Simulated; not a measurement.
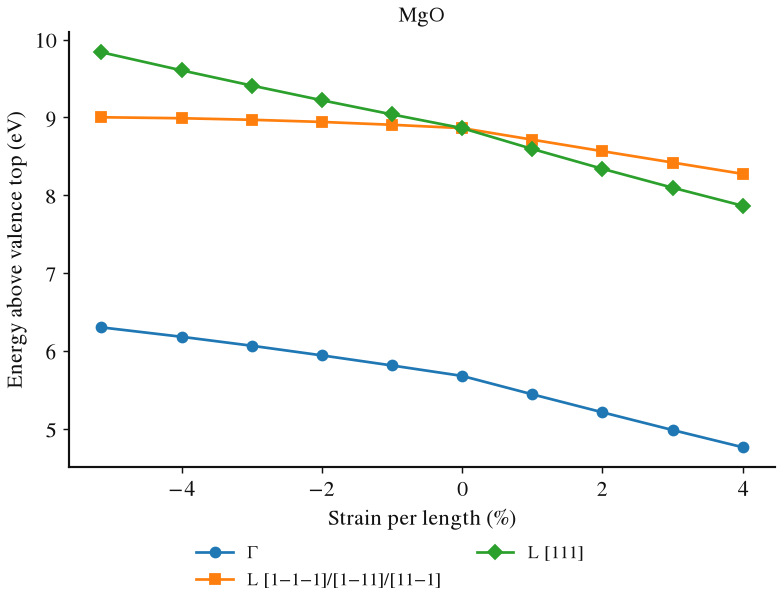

Lowest conduction level at each named k point, counted from the valence-band top at Γ.

System: rocksalt MgO, space group Fm-3m, 2 atoms in the primitive cell, relaxed with r2SCAN; unstrained, cubic a = 4.204 Å. The cell is strained biaxially in the (111) plane; the length along [111] is relaxed again with r2SCAN. Points keep the names of the unstrained cell; those that the strain makes unlike carry their directions on the cubic axes x, y, z. Level of theory: r2SCAN, built-in PAW set, no spin polarisation, no spin-orbit coupling, 10×10×10 k mesh, 500 eV cutoff, fixed occupations.

### How does the strain split the L points of the conduction band?

Unstrained, the L points are equivalent. At −5.15 % the lowest conduction level is 9.00 eV at L [1−1−1]/[1−11]/[11−1] and 9.84 eV at L [111] above the valence top, a splitting of 0.84 eV, or 162 meV for each 1 % of strain on average.

### Which of these conduction levels is lowest, and does that change?

The lowest is the one at Γ, over the whole range, so among these points the gap stays direct.

The values:
```
 strain  Γ (eV)  L [1−1−1]/[1−11]/[11−1] (eV)  L [111] (eV)
−5.15 %    6.31                          9.00          9.84
   −4 %    6.19                          8.99          9.60
   −3 %    6.07                          8.97          9.41
   −2 %    5.95                          8.94          9.22
   −1 %    5.82                          8.91          9.04
    0 %    5.68                          8.86          8.86
   +1 %    5.45                          8.72          8.60
   +2 %    5.22                          8.57          8.34
   +3 %    4.99                          8.42          8.10
   +4 %    4.77                          8.28          7.87
```

The strain splits the threefold valence top at Γ, and levels count from its highest part. The PAW data sets were made with another functional. LDA, GGA and most meta-GGA functionals understate gaps.

Cost: 10 timed runs behind this (r2SCAN single point; inputs of 2 atoms) needed 0.58 to 1.9 s of wall time each (median 1.6 s), on 2 to 4 threads of AMD EPYC 7R13 (Zen 3) or Intel Xeon Platinum 8488C (Sapphire Rapids), where recorded. Launch command of the longest: `dft run input.yaml --threads 2 --pin off --max-ram 20275MiB --backend cpu --events-out ev --progress --plain --runs-dir out`. Some hosts were shared, and the program was a development build.
